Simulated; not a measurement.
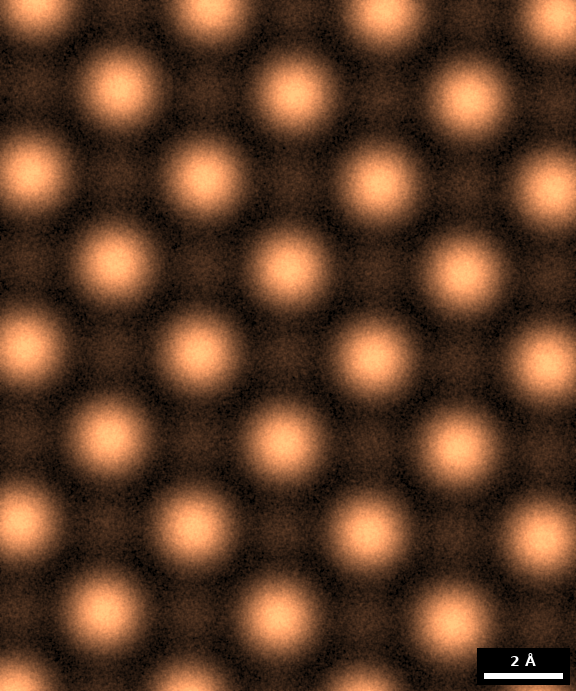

HAADF-like image of Hf2Ge (Fm-3m, No. 225). The image is simulated as a sum over atoms of Z^1.8, blurred by a 1.30 Å probe (no channelling). The probe carries 15 % of its weight in a tail 2.5 times as wide. The display is stretched by a gamma of 0.65; percentages refer to the linear signal. Shot noise was added. Structure: coordinates from a relaxation with the program, DFT, PAW plane waves, r2scan; the starting structure was generated, so it need not be a known form of this composition.

```cif
data_structure
_symmetry_space_group_name_H-M 'P 1'
_symmetry_Int_Tables_number 1
_cell_length_a 6.3421
_cell_length_b 6.3421
_cell_length_c 6.3421
_cell_angle_alpha 90.000
_cell_angle_beta 90.000
_cell_angle_gamma 90.000
_cell_volume 255.09
loop_
_atom_site_label
_atom_site_type_symbol
_atom_site_fract_x
_atom_site_fract_y
_atom_site_fract_z
_atom_site_occupancy
Ge1 Ge 0.00000 0.00000 0.00000 1
Hf1 Hf 0.25000 0.75000 0.75000 1
Hf2 Hf 0.25000 0.25000 0.75000 1
Ge2 Ge 0.00000 0.50000 0.50000 1
Hf3 Hf 0.25000 0.25000 0.25000 1
Hf4 Hf 0.25000 0.75000 0.25000 1
Ge3 Ge 0.50000 0.00000 0.50000 1
Hf5 Hf 0.75000 0.75000 0.25000 1
Hf6 Hf 0.75000 0.25000 0.25000 1
Ge4 Ge 0.50000 0.50000 0.00000 1
Hf7 Hf 0.75000 0.25000 0.75000 1
Hf8 Hf 0.75000 0.75000 0.75000 1
```

Along which zone axis is the crystal seen: [001], [110] or [221]? (Directions equivalent by symmetry count as one.)

[001]. The projected cells are 3.17 × 3.17 Å, 90° for [001]; 3.88 × 3.88 Å, 109° for [110]; 1.49 × 2.36 Å, 108° for [221], and the image repeats as the [001] one does.

The run behind this (3 atoms in its input) needed 47 s on 2 threads of Arm Neoverse V1, with a peak memory of 0.66 GiB. Command: `dft run input.yaml --threads 2 --pin off --max-ram 3584MiB --backend cpu --events-out ev --progress --plain --runs-dir out`. The host was shared with other jobs. The program was a development build.
